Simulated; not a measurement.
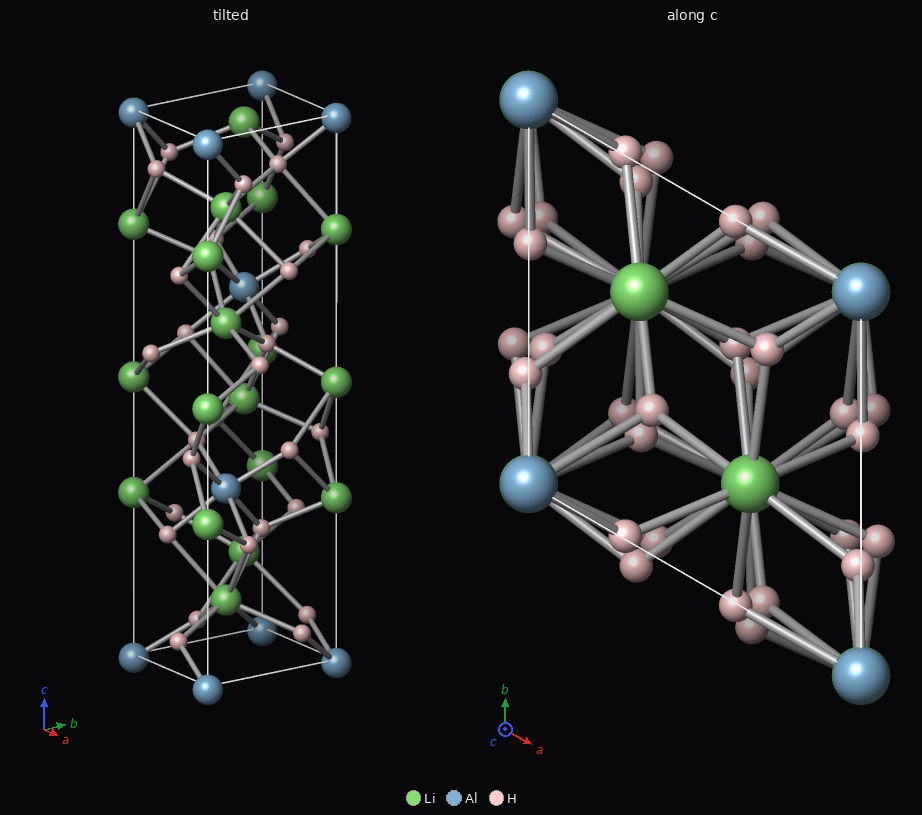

The crystal in a ball-and-stick representation, seen slightly off an axis and along the c axis. Lines trace the edges of the conventional unit cell. Cell: a = 4.78 Å, b = 4.78 Å, c = 12.88 Å, α = 90.00°, β = 90.00°, γ = 120.00°.

Origin of the cell: a structure type filled with these elements by a generator (whether the compound takes this form wasn't checked). Earlier steps of the study may have refined or changed the cell and positions. It was run through an electronic-structure code as a DFT input.

Q: Caption:

A: The formula is Li₃AlH₆. Space group: R3 (No. 146). Lattice: rhombohedral (trigonal R). Counting shared atoms by their share gives 9 Li, 3 Al, 18 H, or 30 atoms. The Li atoms are each bonded to six H at about 1.9 to 2.1 Å. About every Al there are six H in a distorted octahedral arrangement at about 1.7 Å. About every H there are three Li and one Al (about 1.9 to 2.1 Å to Li, 1.8 Å to Al). The bonds build a three-dimensional framework.

Electronic-structure method: DFT r2SCAN, scalar-relativistic, plane waves, PAW. Parameters: wavefunction cutoff 500 eV, k-points about 0.27 Å⁻¹ apart, Gaussian smearing of 0.02 eV, no spin polarisation.

Q: What does the calculation say: metal or gapped?

A: An insulator at this level, with a gap of 4.41 eV, indirect.

Q: What charge does Bader's analysis assign to each element?

A: Li +0.88 e; Al +2.36 e; H -0.84 e.

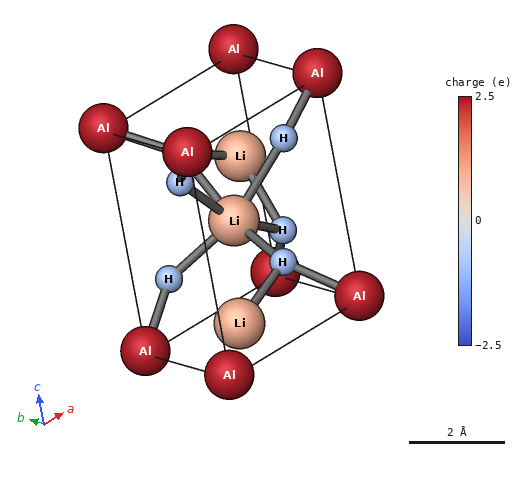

The atoms coloured by those charges. The run's cell of 10 atoms is drawn in a reduced setting, so axes and origin can differ from the first picture.

Q: Is this the optimised geometry for these settings?

A: No. The largest force is 0.11 eV/Å, on H. The pressure is -0.8 GPa, so the cell would contract.

Time and hardware: the r2SCAN single point behind this (10 atoms in its input) took 4.8 min (wall time) on one thread of Arm Neoverse N1, with a peak memory of 0.67 GiB. Command: `dft run input.yaml --threads 1 --pin off --max-ram 2048MiB --backend cpu --events-out ev --progress --plain --runs-dir out`. The host was shared, so the time is rough. The program was a development build.
